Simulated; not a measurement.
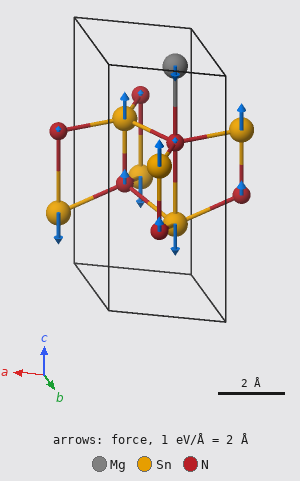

Starting geometry of crystalline MgSn₂N₂ (a generated structure, set up in P3m1) (coarse preliminary run) with the computed forces as blue arrows. The picture is a ball-and-stick view of the cell of the calculation, seen from a free direction.

Level of theory: DFT PBE, scalar-relativistic, plane waves, PAW. (plane-wave cutoff 420 eV; k-point mesh 6 × 6 × 2; occupations gaussian; smearing width 0.1 eV; no spin polarisation; cell and atoms relaxed; force threshold 0.04 eV/Å; at most 70 steps)

**What follows when this structure is relaxed?**

It isn't relaxed: the largest force vector, on a Sn atom, is 0.53 eV/Å. The final displacements have little in common with the starting forces (cosine between the two patterns 0.14). After 11 accepted moves (14 points after the start) the energy has fallen by 0.540 eV per cell of the calculation. The largest force component goes from 0.53 to 0.0042 eV/Å. Pressure: 0.04 GPa at the start and −0.09 GPa at the end. The line search rejected the trial step at point 7 of the run, counted from 0. The SCF was repeated twice at an unchanged geometry on a basis and grid sized afresh for the cell, which shifted the energy by 17.3 meV per cell of the calculation at most. The atom that moves furthest relative to the cell is an N atom (0.59 Å along +c). Largest moves by element: N 0.59 Å, Sn 0.29 Å, Mg 0.05 Å. The volume changes by +1.4 %, with a = b 3.648 → 3.481 Å (−4.6 %), c 8.213 → 9.147 Å (+11.4 %). Some distances before and after: N–Sn 2.729 → 3.901 Å, Mg–N 2.550 → 2.197 Å, N–Sn 2.170 → 2.110 Å, N–Sn 2.221 → 2.276 Å. Among the angles between lasting bonds that change: Mg–N–Sn 86.0° → 109.8°, N–Sn–N 86.0° → 109.8°, Sn–N–Sn 110.4° → 99.8°. The space group stays P3m1 (No. 156).

Limits of the set-up: the k-point mesh may be coarse for a cell with partly filled bands.

Run time: the PBE cell relaxation behind this (5 atoms in its input) took 30 s (wall time) on one thread of Intel Xeon 6975P-C (Granite Rapids), with a peak memory of 0.38 GiB. Launch command: `dft run input.yaml --threads 1 --pin off --max-ram 2560MiB --backend cpu --events-out ev --progress --plain --runs-dir out`. The host was shared with other jobs. The program was a development build.
